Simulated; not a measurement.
**SnF₂: density, localisation and related maps**

```cif
data_structure
_symmetry_space_group_name_H-M 'P 1'
_symmetry_Int_Tables_number 1
_cell_length_a 5.3738
_cell_length_b 5.3738
_cell_length_c 3.8862
_cell_angle_alpha 90.000
_cell_angle_beta 90.000
_cell_angle_gamma 90.000
_cell_volume 112.23
loop_
_atom_site_label
_atom_site_type_symbol
_atom_site_fract_x
_atom_site_fract_y
_atom_site_fract_z
_atom_site_occupancy
Sn1 Sn 0.00000 0.00000 0.00000 1
Sn2 Sn 0.50000 0.50000 0.50000 1
F1 F 0.30955 0.30955 0.00000 1
F2 F 0.19045 0.80955 0.50000 1
F3 F 0.80955 0.19045 0.50000 1
F4 F 0.69045 0.69045 0.00000 1
```

Space group P4₂/mnm; started from the rutile prototype, which need not be the ambient phase.

Method: DFT, r2SCAN+rVV10, plane waves, PAW.

The density is the valence pseudo-density of a PAW calculation; it isn't the true density close to the nuclei.

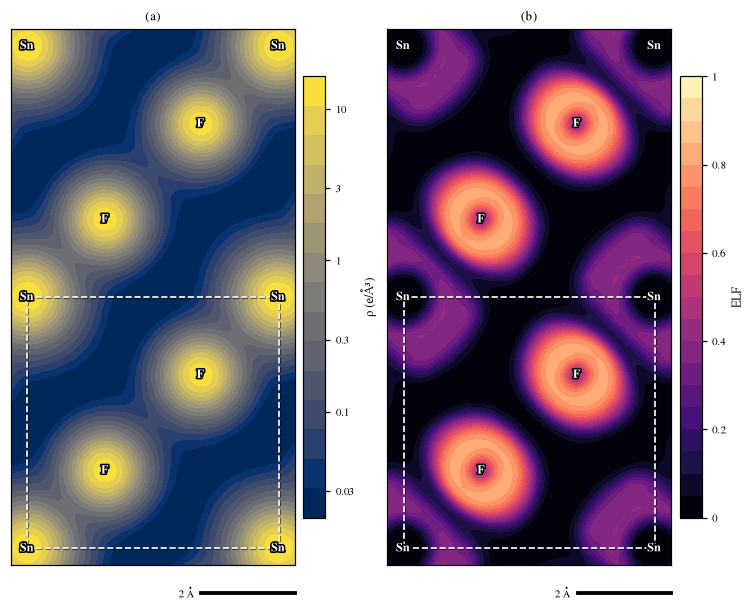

Figure 1. (a) valence electron density; (b) electron localisation function on the (001) plane of the conventional cell.

### Interpret the plot.

The plane passes through Sn and F nuclei. Sn–F (2.35 Å): ρ is about 0.33 e/Å³ halfway; the ELF is about 0.15 at the midpoint; no localised pair shows between them. Between the atoms the lowest density in this plane is 0.009 e/Å³. The ELF also peaks beside F, away from the bonds: lone-pair regions.

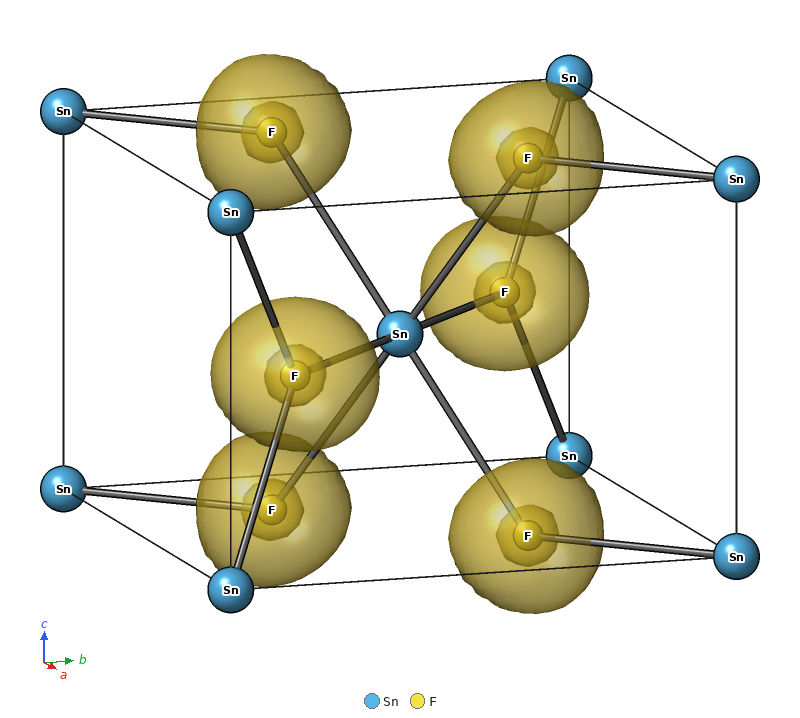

Figure 2. Isosurface of the ELF at 0.7 (yellow), seen slightly off an axis. Core shells and regions of very low density are left out. Sticks mark near contacts.

### Where are the electrons localised?

The ELF exceeds this value in four regions wrapped around F (the valence shell of each), counted in one cell of 6 atoms. Regions shared between cells count once.


 Sn–F (2.42 Å): the ELF is about 0.15 at the midpoint; no shared electron pair shows on this line.

### Metal or insulator at this level of theory?

It is gapped, with a Kohn–Sham gap of 2.7 eV on the k-point mesh (the band edges may lie off the mesh, which would make the gap smaller).

Timing: the r2SCAN+rVV10 single point behind this (6 atoms in its input) took 35 s on 2 threads of Intel Xeon at 2.5 GHz (Skylake/Cascade Lake), with a peak memory of 0.8 GiB. Command: `dft run input.yaml --threads 2 --pin off --max-ram 2211MiB --backend cpu --events-out ev --progress --plain --runs-dir out`. The host was shared, and the program was a development build.
